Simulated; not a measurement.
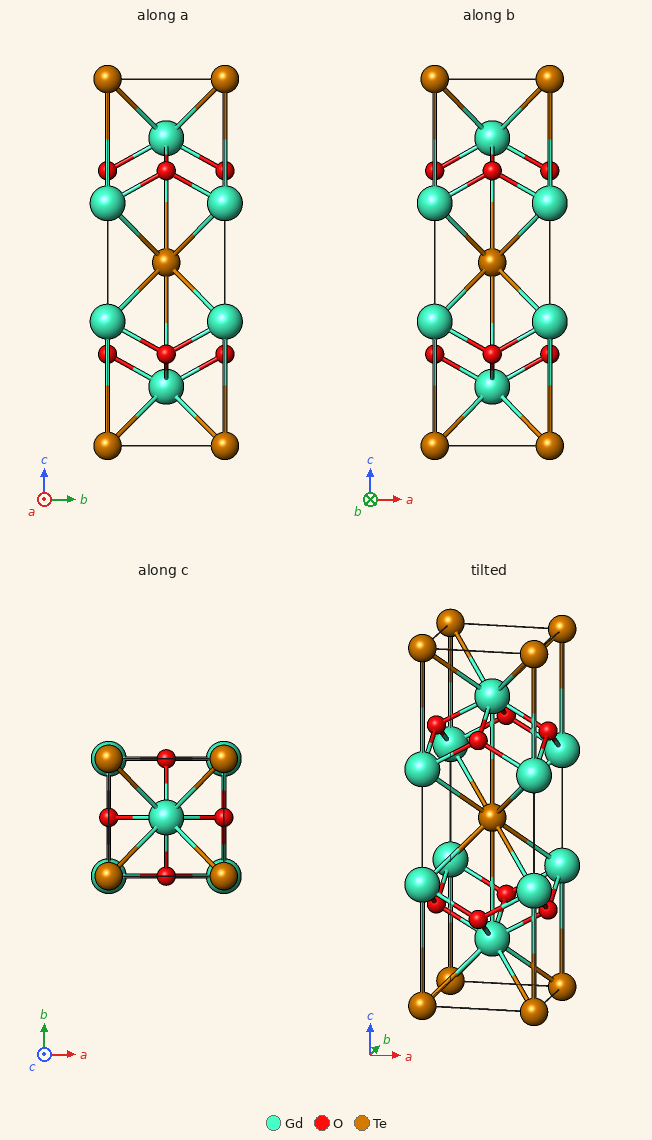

The figure gives a ball-and-stick picture of the atoms, viewed along the a axis, along the b axis, along the c axis and slightly off an axis. Atoms at the boundary of the drawn cell (a repeat of the simulation cell) (the box) are drawn once for each face, edge or corner they touch.

Lattice parameters: a = 3.9769 Å, b = 4.0565 Å, c = 12.6780 Å, α = 90.000°, β = 90.000°, γ = 90.000°.

From the views, write a CIF in P1 with every atom of the cell, with free fractional coordinates to two decimals.

```cif
data_structure
_symmetry_space_group_name_H-M 'P 1'
_symmetry_Int_Tables_number 1
_cell_length_a 3.9769
_cell_length_b 4.0565
_cell_length_c 12.6780
_cell_angle_alpha 90.000
_cell_angle_beta 90.000
_cell_angle_gamma 90.000
_cell_volume 204.53
loop_
_atom_site_label
_atom_site_type_symbol
_atom_site_fract_x
_atom_site_fract_y
_atom_site_fract_z
_atom_site_occupancy
Gd1 Gd 0.00 0.00 0.34 1
Gd2 Gd 0.00 0.00 0.66 1
Gd3 Gd 0.50 0.50 0.16 1
O1 O 0.00 0.50 0.25 1
O2 O 0.50 0.00 0.25 1
Te1 Te 0.00 0.00 0.00 1
O3 O 0.50 0.00 0.75 1
O4 O 0.00 0.50 0.75 1
Gd4 Gd 0.50 0.50 0.84 1
Te2 Te 0.50 0.50 0.50 1
```

The initial geometry was a structure type known for this compound. The cell was then strained or its atoms displaced on purpose. The program was used for an electronic-structure calculation on it.

Run time: the PBE single point with spin-orbit coupling behind this (5 atoms in its input) took 63 s on 4 threads of AMD EPYC 9R45 (Zen 5), with a peak memory of 2 GiB. The command was `dft run input.yaml --threads 4 --pin off --max-ram 8192MiB --backend cpu --events-out ev --progress --plain --runs-dir out`. The host was shared, so the time is rough. The program was a development build.
